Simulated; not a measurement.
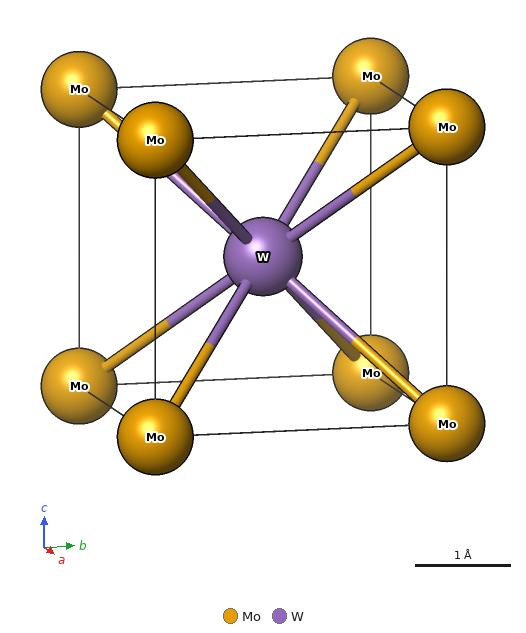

Lattice vibrations of crystalline MoW (a generated structure), space group Pm-3m (No. 221), at the zone centre. Style: ball-and-stick. Shown: the cell of the calculation, slightly off an axis.

Theory: DFT PBE, scalar-relativistic, plane waves, PAW. Set-up: plane-wave cutoff 420 eV; k-point mesh 18 × 18 × 18; occupations fermi dirac; smearing width 0.15 eV; no spin polarisation.

The frequencies depend somewhat on the k-mesh and the smearing.

Give the spectrum at this point.

Answer. The calculation's cell holds 2 atoms, so there are 3 optical modes, in 1 level. The optical modes span T₁u. No level is unstable.

```
level  symmetry  frequency (cm⁻¹)         activity
    1       T₁u               180  infrared-active
```

In this calculation the crystal has no gap, so free carriers would screen its infrared response.

The displacement patterns (one member of each degenerate set):

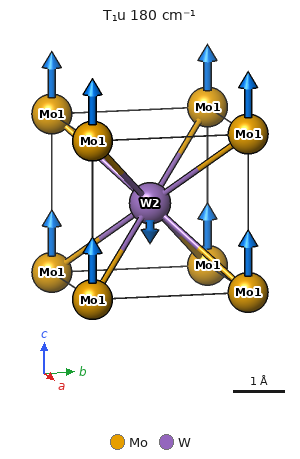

Run time: the PBE phonon run behind this took 3.7 min of wall time on one thread of Intel Xeon at 2.5 GHz (Skylake/Cascade Lake), with a peak memory of 1.2 GiB. The host was shared, so the time is rough. The program was a development build.
